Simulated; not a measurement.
## ZrSe$_{2}$: geometry relaxation (part 1 of 2)

- system: ZrSe$_{2}$ (3 atoms in the cell)
- method: DFT PBE, scalar-relativistic, plane waves, PAW, no spin polarisation

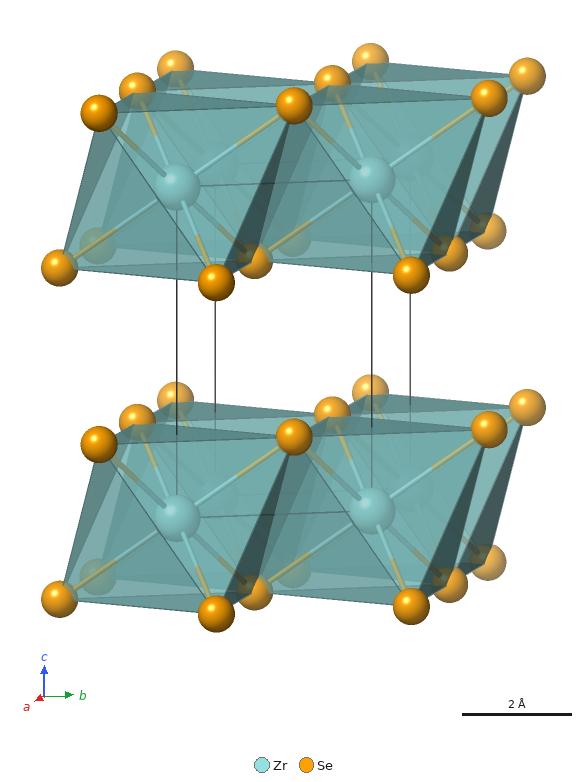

**Figure 1.** The starting structure (polyhedral view of the cell of the calculation, seen slightly off an axis; polyhedra are completed across the faces of the cell). An atom can appear more than once, as a periodic image.

The input:
```yaml
crystal:
  lattice:
    - [3.8240542392, 0.0, 0.0]
    - [-1.9120271196, 3.3117281167, 0.0]
    - [0.0, 0.0, 6.1689931595]
  atoms:
    - { symbol: Zr, position: [0.0, 0.0, 0.0] }
    - { symbol: Se, position: [0.3333333333, 0.6666666667, 0.252] }
    - { symbol: Se, position: [0.6666666667, 0.3333333333, 0.748] }
basis:
  ecutwfc: 420
  ecutrho_ratio: 4
kpoints:
  mp_grid: { grid: [10, 10, 6] }
hamiltonian:
  xc: pbe
scf:
  occupations: { method: gaussian, width: 0.05 }
output:
  forces: true
  stress: true
  eigenvalues: true
relax:
  f_tol: 0.01
  max_steps: 60
  cell: { stress_tol: 0.04 }
```

Machine: 2 threads of Arm Neoverse V2, 24 GiB of memory available, shared host.

Launch command:
```bash
dft run input.yaml --threads 2 --pin off --max-ram 2662MiB --backend cpu --events-out ev --progress --plain --runs-dir out
```

What the program printed:
```
Engine: dft, aarch64-unknown-linux-gnu
Pseudopotentials: kind: paw
Pseudopotential: Zr, paw, valence charge 12, recommended cutoff 420 eV (normal), Zr.paw
Pseudopotential: Se, paw, valence charge 16, recommended cutoff 420 eV (normal), Se.paw
Functional definition: PBE
  parameter kappa = 0.804
  parameter beta = 0.06672455060314922
  exchange = pbe_x(kappa = kappa, mu = beta*pi^2/3)
  correlation = pbe_c(beta = beta)
Crystal: 3 atoms, lattice volume = 78.126 Å³
Basis set: ecut = 420 eV, 1545 PW (Γ), exchange–correlation on 54×54×90 points (8 copies of the dense FFT grid, shifted against one another)
Bands: 27, of which v1, the nominal top of the filled ones, is band 22 counted from 1 (21 counted from 0)
Symmetry: 12 space group operations
Space group: P-3m1 (ITA 164), of the structure as read, at distance tolerance 4.3e-5 Å
k-points: 72 of 600
Non-local potential: Zr, projectors of the file, l = 0: 3, l = 1: 2, l = 2: 2, l = 3: 2
Non-local potential: Se, projectors of the file, l = 0: 2, l = 1: 2, l = 2: 3, l = 3: 1
PAW form: soft (Blöchl's): semilocal exchange-correlation on the pseudo side does not see the compensation charge
PAW one-centre angular grid: Zr, 590 points (default); XC on 64 Gauss nodes
PAW one-centre angular grid: Se, 590 points (default); XC on 64 Gauss nodes
Initial density: superposition of atomic densities (neutral atoms: chi_scale 0, normalization atom), corrected by the library's trained network
Initial wavefunctions: pseudopotential atomic-orbital guess
Functional: x = pbe(κ = 0.804, μ = 0.2195149727645171), c = pbe(β = 0.06672455060314922)
SCF iter   1: F=—  HF=-15126.043996 eV  |F-HF|=—  |Δ(HF+E_count)|=         —  Δρ=1.15e-3  dr2=6.94e-4  ethr=1.77e-3  ⟨swp⟩=5.9  Hψ=7547  notcnv=0
preconditioner: auto → Resta (q_TF=auto, 2.479 Å⁻¹)  ε∞=5.6  [insulator: Δε(μ)=0.352 eV  Ē_g=7.803 eV  σ=0.050 eV  W_gap=1.00  n_scr=22 (ndim 8)  ℏωp=16.8 eV  f_vac=0.064  D(μ)=0.00/eV (n_scr^D=0)  ε∞_Penn≈5.6]
SCF iter   2: F=—  HF=-15126.044205 eV  |F-HF|=—  |Δ(HF+E_count)|=   2.09e-4  Δρ=6.39e-4  dr2=2.17e-4  ethr=1.58e-6  ⟨swp⟩=2.1  Hψ=4078  notcnv=0
SCF iter   3: F=—  HF=-15126.044409 eV  |F-HF|=—  |Δ(HF+E_count)|=   2.04e-4  Δρ=1.93e-4  dr2=6.98e-5  ethr=4.93e-7  ⟨swp⟩=2.0  Hψ=3385  notcnv=0
SCF iter   4: F=—  HF=-15126.044379 eV  |F-HF|=—  |Δ(HF+E_count)|=   3.06e-5  Δρ=8.58e-5  dr2=7.28e-6  ethr=1.59e-7  ⟨swp⟩=2.0  Hψ=3384  notcnv=0
SCF iter   5: F=—  HF=-15126.044383 eV  |F-HF|=—  |Δ(HF+E_count)|=   4.19e-6  Δρ=2.46e-5  dr2=5.89e-7  ethr=1.65e-8  ⟨swp⟩=2.0  Hψ=3385  notcnv=0
SCF iter   6: F=—  HF=-15126.044383 eV  |F-HF|=—  |Δ(HF+E_count)|=   4.73e-7  Δρ=1.13e-5  dr2=1.79e-7  ethr=1.34e-9  ⟨swp⟩=2.0  Hψ=3385  notcnv=0
SCF iter   7: F=-15126.044383 eV  HF=-15126.044383 eV  |F-HF|=5.99e-9  |Δ(HF+E_count)|=   2.76e-8  Δρ=3.33e-6  dr2=9.04e-9  ethr=2.27e-10  ⟨swp⟩=7.2  Hψ=7532  notcnv=0
SCF 1 converged in 7 iterations: F = -15126.044383 eV  dr2 = 9.04e-9
  greatest PAW one-centre occupation: 1.000 electrons in one spin orbital (limit 2), on the Se atom at site 2 (counted from 0), in its partial waves of l = 2
relax step   1: F+E_penalty+E_count = -15126.04438335 eV  Δ(F+E_penalty+E_count) = +0.000e0 eV  max|allowed force component| = 9.104e-2 eV/Å  Δτ_max = 0.0000 Å  P = +0.527 GPa  Ω = 78.126 Å³  (7 SCF iters, dr2 threshold 1.00e-7 eV, accepted)
Crystal: 3 atoms, lattice volume = 79.178 Å³
Basis set: ecut = 420 eV, 1557 PW (Γ), exchange–correlation on 54×54×90 points (8 copies of the dense FFT grid, shifted against one another)
Initial density: handed on by an earlier stage of this run
Initial wavefunctions: those handed on with the density
iter 1 solved again at ethr=4.83e-6 eV; its pass at ethr=3.10e-3 eV (dr2=2.12e-3 eV) is discarded
SCF iter   1: F=—  HF=-15126.055819 eV  |F-HF|=—  |Δ(HF+E_count)|=         —  Δρ=2.06e-3  dr2=2.05e-3  ethr=4.83e-6  ⟨swp⟩=2.0  Hψ=11077  notcnv=0
preconditioner: auto → Resta (q_TF=auto, 2.474 Å⁻¹)  ε∞=5.6  [insulator: Δε(μ)=0.231 eV  Ē_g=7.762 eV  σ=0.050 eV  W_gap=1.00  n_scr=22 (ndim 8)  ℏωp=16.7 eV  f_vac=0.080  D(μ)=0.00/eV (n_scr^D=0)  ε∞_Penn≈5.6]
SCF iter   2: F=—  HF=-15126.056120 eV  |F-HF|=—  |Δ(HF+E_count)|=   3.01e-4  Δρ=1.19e-3  dr2=6.52e-4  ethr=4.66e-6  ⟨swp⟩=1.0  Hψ=1944  notcnv=0
SCF iter   3: F=—  HF=-15126.056454 eV  |F-HF|=—  |Δ(HF+E_count)|=   3.35e-4  Δρ=3.16e-4  dr2=1.36e-4  ethr=1.48e-6  ⟨swp⟩=2.7  Hψ=3318  notcnv=0
SCF iter   4: F=—  HF=-15126.056460 eV  |F-HF|=—  |Δ(HF+E_count)|=   5.31e-6  Δρ=9.35e-5  dr2=9.13e-6  ethr=3.10e-7  ⟨swp⟩=2.0  Hψ=3186  notcnv=0
SCF iter   5: F=-15126.056463 eV  HF=-15126.056463 eV  |F-HF|=1.25e-7  |Δ(HF+E_count)|=   3.24e-6  Δρ=1.48e-5  dr2=2.50e-7  ethr=6.82e-10  ⟨swp⟩=4.8  Hψ=9784  notcnv=0
SCF 2 converged in 5 iterations: F = -15126.056463 eV  dr2 = 2.50e-7
relax step   2: F+E_penalty+E_count = -15126.05646317 eV  Δ(F+E_penalty+E_count) = -1.208e-2 eV  max|allowed force component| = 2.503e-1 eV/Å  Δτ_max = 0.0009 Å  P = -0.355 GPa  Ω = 79.178 Å³  energy of the carried Pulay correction = -1.013e-4 eV  (5 SCF iters, dr2 threshold 3.00e-7 eV, accepted)
Crystal: 3 atoms, lattice volume = 81.971 Å³
Basis set: ecut = 420 eV, 1605 PW (Γ), exchange–correlation on 54×54×90 points (8 copies of the dense FFT grid, shifted against one another)
iter 1 solved again at ethr=1.48e-4 eV; its pass at ethr=3.10e-3 eV (dr2=6.51e-2 eV) is discarded
SCF iter   1: F=—  HF=-15126.084737 eV  |F-HF|=—  |Δ(HF+E_count)|=         —  Δρ=5.91e-3  dr2=6.55e-2  ethr=1.48e-4  ⟨swp⟩=1.0  Hψ=9903  notcnv=0
preconditioner: auto → Resta (q_TF=auto, 2.460 Å⁻¹)  ε∞=5.4  [insulator: Δε(μ)=0.426 eV  Ē_g=7.815 eV  σ=0.050 eV  W_gap=1.00  n_scr=22 (ndim 8)  ℏωp=16.4 eV  f_vac=0.127  D(μ)=0.00/eV (n_scr^D=0)  ε∞_Penn≈5.4]
SCF iter   2: F=—  HF=-15126.071654 eV  |F-HF|=—  |Δ(HF+E_count)|=   1.31e-2  Δρ=2.52e-3  dr2=6.27e-3  ethr=1.48e-4  ⟨swp⟩=2.3  Hψ=2751  notcnv=0
SCF iter   3: F=—  HF=-15126.070108 eV  |F-HF|=—  |Δ(HF+E_count)|=   1.55e-3  Δρ=8.73e-4  dr2=1.14e-3  ethr=1.42e-5  ⟨swp⟩=2.0  Hψ=3813  notcnv=0
SCF iter   4: F=—  HF=-15126.070063 eV  |F-HF|=—  |Δ(HF+E_count)|=   4.55e-5  Δρ=3.97e-4  dr2=2.23e-4  ethr=2.58e-6  ⟨swp⟩=2.0  Hψ=3456  notcnv=0
SCF iter   5: F=—  HF=-15126.070127 eV  |F-HF|=—  |Δ(HF+E_count)|=   6.41e-5  Δρ=1.37e-4  dr2=3.17e-5  ethr=5.06e-7  ⟨swp⟩=2.0  Hψ=2481  notcnv=0
SCF iter   6: F=—  HF=-15126.070151 eV  |F-HF|=—  |Δ(HF+E_count)|=   2.39e-5  Δρ=4.30e-5  dr2=2.85e-6  ethr=7.20e-8  ⟨swp⟩=2.0  Hψ=2520  notcnv=0
SCF iter   7: F=-15126.070155 eV  HF=-15126.070155 eV  |F-HF|=1.68e-7  |Δ(HF+E_count)|=   4.30e-6  Δρ=7.98e-6  dr2=5.54e-8  ethr=6.82e-10  ⟨swp⟩=4.2  Hψ=8783  notcnv=0
SCF 3 converged in 7 iterations: F = -15126.070155 eV  dr2 = 5.54e-8
relax step   3: F+E_penalty+E_count = -15126.07015541 eV  Δ(F+E_penalty+E_count) = -1.369e-2 eV  max|allowed force component| = 5.229e-3 eV/Å  Δτ_max = 0.0678 Å  P = +0.115 GPa  Ω = 81.971 Å³  energy of the carried Pulay correction = -3.636e-4 eV  (7 SCF iters, dr2 threshold 3.00e-7 eV, accepted)
Crystal: 3 atoms, lattice volume = 83.239 Å³
Basis set: ecut = 420 eV, 1631 PW (Γ), exchange–correlation on 54×54×90 points (8 copies of the dense FFT grid, shifted against one another)
iter 1 solved again at ethr=2.08e-5 eV; its pass at ethr=3.10e-3 eV (dr2=9.13e-3 eV) is discarded
SCF iter   1: F=—  HF=-15126.073618 eV  |F-HF|=—  |Δ(HF+E_count)|=         —  Δρ=2.21e-3  dr2=8.35e-3  ethr=2.08e-5  ⟨swp⟩=2.0  Hψ=10412  notcnv=0
preconditioner: auto → Resta (q_TF=auto, 2.453 Å⁻¹)  ε∞=5.4  [insulator: Δε(μ)=0.415 eV  Ē_g=7.784 eV  σ=0.050 eV  W_gap=1.00  n_scr=22 (ndim 8)  ℏωp=16.3 eV  f_vac=0.145  D(μ)=0.00/eV (n_scr^D=0)  ε∞_Penn≈5.4]
SCF iter   2: F=—  HF=-15126.071980 eV  |F-HF|=—  |Δ(HF+E_count)|=   1.64e-3  Δρ=9.88e-4  dr2=8.67e-4  ethr=1.90e-5  ⟨swp⟩=2.0  Hψ=2629  notcnv=0
SCF iter   3: F=—  HF=-15126.071804 eV  |F-HF|=—  |Δ(HF+E_count)|=   1.76e-4  Δρ=3.16e-4  dr2=1.44e-4  ethr=1.97e-6  ⟨swp⟩=2.9  Hψ=3328  notcnv=0
SCF iter   4: F=—  HF=-15126.071837 eV  |F-HF|=—  |Δ(HF+E_count)|=   3.32e-5  Δρ=1.31e-4  dr2=2.47e-5  ethr=3.27e-7  ⟨swp⟩=3.0  Hψ=3456  notcnv=0
SCF iter   5: F=—  HF=-15126.071849 eV  |F-HF|=—  |Δ(HF+E_count)|=   1.21e-5  Δρ=4.06e-5  dr2=3.37e-6  ethr=5.62e-8  ⟨swp⟩=3.0  Hψ=3240  notcnv=0
SCF iter   6: F=—  HF=-15126.071852 eV  |F-HF|=—  |Δ(HF+E_count)|=   2.38e-6  Δρ=1.82e-5  dr2=4.90e-7  ethr=7.66e-9  ⟨swp⟩=2.0  Hψ=3456  notcnv=0
SCF iter   7: F=-15126.071852 eV  HF=-15126.071852 eV  |F-HF|=3.06e-8  |Δ(HF+E_count)|=   8.54e-7  Δρ=3.71e-6  dr2=1.17e-8  ethr=6.66e-10  ⟨swp⟩=6.0  Hψ=8542  notcnv=0
SCF 4 converged in 7 iterations: F = -15126.071852 eV  dr2 = 1.17e-8
relax step   4: F+E_penalty+E_count = -15126.07185250 eV  Δ(F+E_penalty+E_count) = -1.697e-3 eV  max|allowed force component| = 2.506e-2 eV/Å  Δτ_max = 0.0240 Å  P = +0.140 GPa  Ω = 83.239 Å³  energy of the carried Pulay correction = -4.796e-4 eV  (7 SCF iters, dr2 threshold 2.93e-7 eV, accepted)
Crystal: 3 atoms, lattice volume = 84.573 Å³
Basis set: ecut = 420 eV, 1643 PW (Γ), exchange–correlation on 54×54×90 points (8 copies of the dense FFT grid, shifted against one another)
iter 1 solved again at ethr=2.03e-5 eV; its pass at ethr=3.10e-3 eV (dr2=8.95e-3 eV) is discarded
SCF iter   1: F=—  HF=-15126.074332 eV  |F-HF|=—  |Δ(HF+E_count)|=         —  Δρ=2.09e-3  dr2=8.13e-3  ethr=2.03e-5  ⟨swp⟩=2.0  Hψ=10524  notcnv=0
preconditioner: auto → Resta (q_TF=auto, 2.447 Å⁻¹)  ε∞=5.3  [insulator: Δε(μ)=0.417 eV  Ē_g=7.776 eV  σ=0.050 eV  W_gap=1.00  n_scr=22 (ndim 8)  ℏωp=16.2 eV  f_vac=0.159  D(μ)=0.00/eV (n_scr^D=0)  ε∞_Penn≈5.3]
SCF iter   2: F=—  HF=-15126.072778 eV  |F-HF|=—  |Δ(HF+E_count)|=   1.55e-3  Δρ=9.47e-4  dr2=8.25e-4  ethr=1.85e-5  ⟨swp⟩=2.0  Hψ=2575  notcnv=0
SCF iter   3: F=—  HF=-15126.072617 eV  |F-HF|=—  |Δ(HF+E_count)|=   1.62e-4  Δρ=3.11e-4  dr2=1.46e-4  ethr=1.87e-6  ⟨swp⟩=2.6  Hψ=3382  notcnv=0
SCF iter   4: F=—  HF=-15126.072670 eV  |F-HF|=—  |Δ(HF+E_count)|=   5.29e-5  Δρ=1.27e-4  dr2=2.48e-5  ethr=3.31e-7  ⟨swp⟩=2.9  Hψ=3456  notcnv=0
SCF iter   5: F=—  HF=-15126.072681 eV  |F-HF|=—  |Δ(HF+E_count)|=   1.19e-5  Δρ=3.84e-5  dr2=3.32e-6  ethr=5.63e-8  ⟨swp⟩=3.0  Hψ=3240  notcnv=0
SCF iter   6: F=—  HF=-15126.072684 eV  |F-HF|=—  |Δ(HF+E_count)|=   2.26e-6  Δρ=1.81e-5  dr2=4.74e-7  ethr=7.55e-9  ⟨swp⟩=2.0  Hψ=3456  notcnv=0
SCF iter   7: F=-15126.072685 eV  HF=-15126.072685 eV  |F-HF|=3.29e-8  |Δ(HF+E_count)|=   8.89e-7  Δρ=3.58e-6  dr2=1.13e-8  ethr=5.55e-10  ⟨swp⟩=6.1  Hψ=8705  notcnv=0
SCF 5 converged in 7 iterations: F = -15126.072685 eV  dr2 = 1.13e-8
relax step   5: F+E_penalty+E_count = -15126.07268465 eV  Δ(F+E_penalty+E_count) = -8.322e-4 eV  max|allowed force component| = 8.310e-3 eV/Å  Δτ_max = 0.0215 Å  P = +0.044 GPa  Ω = 84.573 Å³  energy of the carried Pulay correction = -5.998e-4 eV  (7 SCF iters, dr2 threshold 2.44e-7 eV, accepted)
Crystal: 3 atoms, lattice volume = 85.097 Å³
iter 1 solved again at ethr=2.86e-6 eV; its pass at ethr=3.10e-3 eV (dr2=1.26e-3 eV) is discarded
SCF iter   1: F=—  HF=-15126.072950 eV  |F-HF|=—  |Δ(HF+E_count)|=         —  Δρ=7.97e-4  dr2=1.22e-3  ethr=2.86e-6  ⟨swp⟩=2.0  Hψ=9690  notcnv=0
preconditioner: auto → Resta (q_TF=auto, 2.444 Å⁻¹)  ε∞=5.3  [insulator: Δε(μ)=0.410 eV  Ē_g=7.762 eV  σ=0.050 eV  W_gap=1.00  n_scr=22 (ndim 8)  ℏωp=16.1 eV  f_vac=0.163  D(μ)=0.00/eV (n_scr^D=0)  ε∞_Penn≈5.3]
SCF iter   2: F=—  HF=-15126.072720 eV  |F-HF|=—  |Δ(HF+E_count)|=   2.30e-4  Δρ=3.68e-4  dr2=1.29e-4  ethr=2.78e-6  ⟨swp⟩=2.0  Hψ=2364  notcnv=0
SCF iter   3: F=—  HF=-15126.072700 eV  |F-HF|=—  |Δ(HF+E_count)|=   2.00e-5  Δρ=1.13e-4  dr2=1.89e-5  ethr=2.94e-7  ⟨swp⟩=2.2  Hψ=3369  notcnv=0
SCF iter   4: F=—  HF=-15126.072742 eV  |F-HF|=—  |Δ(HF+E_count)|=   4.19e-5  Δρ=4.92e-5  dr2=4.06e-6  ethr=4.29e-8  ⟨swp⟩=2.0  Hψ=2766  notcnv=0
SCF iter   5: F=—  HF=-15126.072744 eV  |F-HF|=—  |Δ(HF+E_count)|=   1.89e-6  Δρ=1.32e-5  dr2=4.14e-7  ethr=9.24e-9  ⟨swp⟩=2.6  Hψ=2965  notcnv=0
SCF iter   6: F=—  HF=-15126.072744 eV  |F-HF|=—  |Δ(HF+E_count)|=   2.70e-7  Δρ=7.09e-6  dr2=6.22e-8  ethr=9.41e-10  ⟨swp⟩=2.0  Hψ=3456  notcnv=0
SCF iter   7: F=-15126.072744 eV  HF=-15126.072744 eV  |F-HF|=6.28e-9  |Δ(HF+E_count)|=   1.34e-7  Δρ=1.70e-6  dr2=2.25e-9  ethr=5.36e-11  ⟨swp⟩=5.9  Hψ=9171  notcnv=0
SCF 6 converged in 7 iterations: F = -15126.072744 eV  dr2 = 2.25e-9
relax step   6: F+E_penalty+E_count = -15126.07274413 eV  Δ(F+E_penalty+E_count) = -5.948e-5 eV  max|allowed force component| = 5.372e-4 eV/Å  Δτ_max = 0.0080 Å  P = -0.003 GPa  Ω = 85.097 Å³  energy of the carried Pulay correction = -6.464e-4 eV  (7 SCF iters, dr2 threshold 2.36e-8 eV, accepted)
Crystal: 3 atoms, lattice volume = 85.254 Å³
iter 1 solved again at ethr=2.57e-7 eV; its pass at ethr=3.10e-3 eV (dr2=1.13e-4 eV) is discarded
```

The PBE cell relaxation behind this (3 atoms in its input) took 33 s of wall time on 2 threads of Arm Neoverse V2. The machine was shared, so the time is rough. The program was a development build.
